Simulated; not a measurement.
```cif
data_structure
_symmetry_space_group_name_H-M 'P 1'
_symmetry_Int_Tables_number 1
_cell_length_a 5.2336
_cell_length_b 5.2336
_cell_length_c 11.4689
_cell_angle_alpha 90.000
_cell_angle_beta 90.000
_cell_angle_gamma 90.000
_cell_volume 314.13
loop_
_atom_site_label
_atom_site_type_symbol
_atom_site_fract_x
_atom_site_fract_y
_atom_site_fract_z
_atom_site_occupancy
Sr1 Sr 0.00000 0.00000 0.50000 1
Sr2 Sr 0.50000 0.50000 0.00000 1
Sr3 Sr 0.50000 0.00000 0.25000 1
Sr4 Sr 0.00000 0.50000 0.75000 1
Hf1 Hf 0.00000 0.00000 0.00000 1
Hf2 Hf 0.50000 0.50000 0.50000 1
O1 O 0.18231 0.24547 0.90202 1
O2 O 0.68231 0.74547 0.40202 1
O3 O 0.31769 0.25453 0.40202 1
O4 O 0.81769 0.75453 0.90202 1
O5 O 0.75453 0.18231 0.09798 1
O6 O 0.25453 0.68231 0.59798 1
O7 O 0.24547 0.81769 0.09798 1
O8 O 0.74547 0.31769 0.59798 1
```

Space group I-4; a cell that goes back to a database of computed crystals (as listed there, or changed since), not necessarily the ambient phase; started from the Al2ZnS4-82 prototype, which need not be the ambient phase.

All numbers below come from DFT, r2SCAN+rVV10, plane waves, PAW.

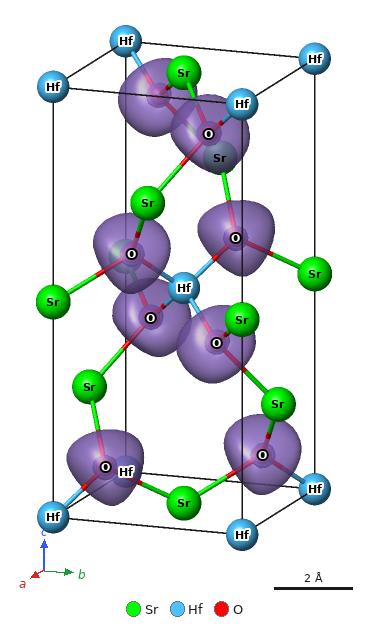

Sr₂HfO₄. Isosurface of the electron localisation function at 0.65 (purple), seen slightly off an axis. Core shells and regions of very low density are left out. Sticks mark near contacts.

What do the ELF domains correspond to?

At this value the surface marks out eight regions wrapped around O (the valence shell of each), counted in one cell of 14 atoms. Regions shared between cells count once.

Values along some short contacts:
Hf–O (1.96 Å): the ELF peaks at about 0.80 in the valence shell of O, 0.6 Å from its nucleus, and drops to about 0.20 between the two atoms (no localised pair shows between them). Sr–O (2.39 Å): the ELF peaks at about 0.85 in the valence shell of O, 0.6 Å from its nucleus, and drops to about 0.10 between the two atoms (an ionic contact with no shared pair).

Run time: the r2SCAN+rVV10 single point behind this (7 atoms in its input) took 65 s of wall time on 2 threads of AMD EPYC 7R13 (Zen 3), with a peak memory of 1.7 GiB. Command: `dft run input.yaml --threads 2 --pin off --max-ram 29491MiB --backend cpu --events-out ev --progress --plain --runs-dir out`. The host was shared with other jobs. The program was a development build.
